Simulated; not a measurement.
System: BaS.

Method: relaxed lattice of one prototype by several density functionals, zero stress, symmetry kept, spin-unpolarised plane waves.

prototype rocksalt; atoms in cell 2; periodic directions 3.

Predict the volume per atom by functional. The cases: LDA; PBEsol; r2SCAN; HSE06; PBE.

The least value, 30.837 Å³, is that of LDA, and the largest, 33.224 Å³, that of PBE. In rising order: LDA (30.837), PBEsol (31.765), HSE06 (32.912), r2SCAN (33.132), PBE (33.224), in Å³. The lattice constant a, in Å, is 6.272 for LDA, 6.334 for PBEsol, 6.424 for r2SCAN, 6.409 for HSE06 and 6.430 for PBE.

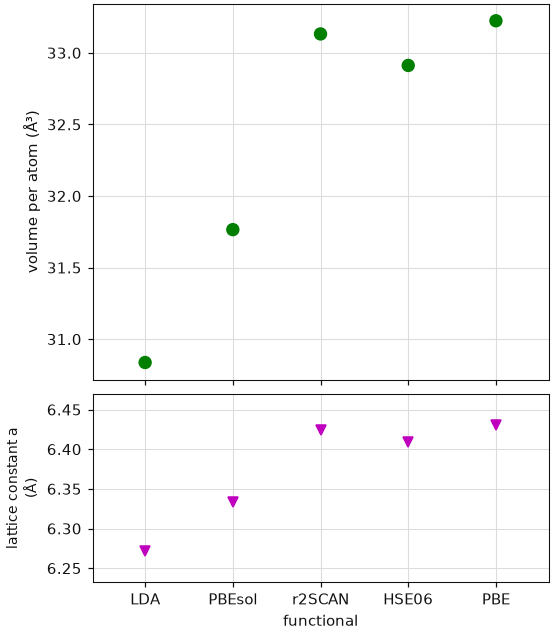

Time and hardware: 5 timed runs behind this (inputs of 2 atoms) took 1.2 to 14 s of wall time each (median 1.4 s), on 4 threads of Arm Neoverse V2. The hosts were shared, so the times are rough. The program was a development build.
